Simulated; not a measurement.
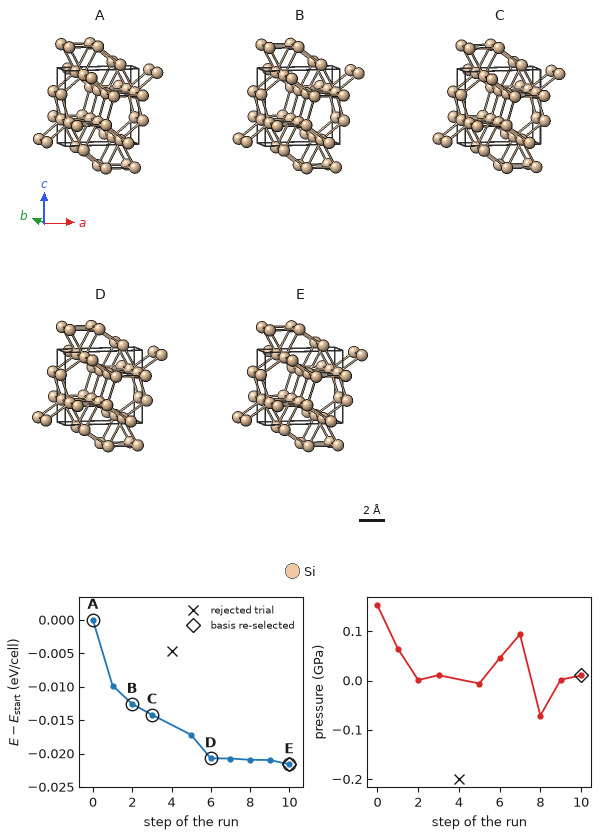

Frames of a relaxation of a crystal of Si (a generated structure, set up in Pmma), marked on the history of the run. A ball-and-stick model of the cell of the calculation, seen slightly off an axis.

Level of theory: DFT PBE, scalar-relativistic, plane waves, PAW. (plane-wave cutoff 420 eV; k-point mesh 6 × 14 × 6; occupations gaussian; smearing width 0.1 eV; no spin polarisation; cell and atoms relaxed; force threshold 0.01 eV/Å; at most 80 steps)

Question: What happens along the run?

Answer: After 8 accepted moves (10 points after the start) the energy has fallen by 21.6 meV per cell of the calculation. The largest force component goes from 0.066 to 0.00056 eV/Å. The pressure goes from 0.15 to 0.01 GPa. The line search rejected the trial step at point 4 of the run, counted from 0. The SCF was repeated once at an unchanged geometry on a basis and grid sized afresh for the cell, which shifted the energy by 0.7 meV per cell of the calculation at most. The largest moves relative to the cell, 0.082 Å, are those of Si atoms. The drawn cell changes as follows: a 6.290 → 6.614 Å (+5.2 %), b 2.536 → 2.516 Å (−0.8 %), c 6.263 → 6.035 Å (−3.7 %); the volume changes by +0.5 %. Among the contacts that change: Si–Si 2.468 → 2.531 Å, Si–Si 2.536 → 2.516 Å, Si–Si 2.633 → 2.616 Å, Si–Si 2.460 → 2.472 Å. Among the angles between lasting bonds that change: Si–Si–Si 101.1° → 111.2°, Si–Si–Si 113.5° → 106.1°, Si–Si–Si 101.5° → 95.5°. The space group stays Pmma (No. 51). Energy changes below include the shifts from bases selected anew. From step 0 to 2: Si atoms move most (0.03 Å), volume +0.4 %, energy −12.6 meV per cell of the calculation. From step 2 to 3: energy −1.6 meV per cell of the calculation. From step 3 to 6: Si atoms move most (0.04 Å), energy −6.5 meV per cell of the calculation. From step 6 to 10: energy −0.9 meV per cell of the calculation.

```
step  E − E(0), meV/atom  largest force component, eV/Å  pressure, GPa  volume, Å³/atom                      note
   0                0.00                         0.0664           0.15           16.647                          
   1               -1.64                         0.0318           0.06           16.679                          
   2               -2.10                         0.0103           0.00           16.708                          
   3               -2.37                         0.0122           0.01           16.716                          
   4               -0.78                         0.0322          -0.20           16.738                  rejected
   5               -2.87                         0.0130          -0.01           16.731                          
   6               -3.45                         0.0092           0.05           16.729                          
   7               -3.46                         0.0267           0.09           16.720                          
   8               -3.49                         0.0030          -0.07           16.747                          
   9               -3.50                         0.0006           0.00           16.735                          
  10               -3.60                         0.0006           0.01           16.735  same geometry, new basis
```

Timing: the PBE cell relaxation behind this (6 atoms in its input) took 87 s (wall time) on one thread of Intel Xeon 6975P-C (Granite Rapids), with a peak memory of 0.51 GiB. The command was `dft run input.yaml --threads 1 --pin off --max-ram 2560MiB --backend cpu --events-out ev --progress --plain --runs-dir out`. The host was shared, and the program was a development build.
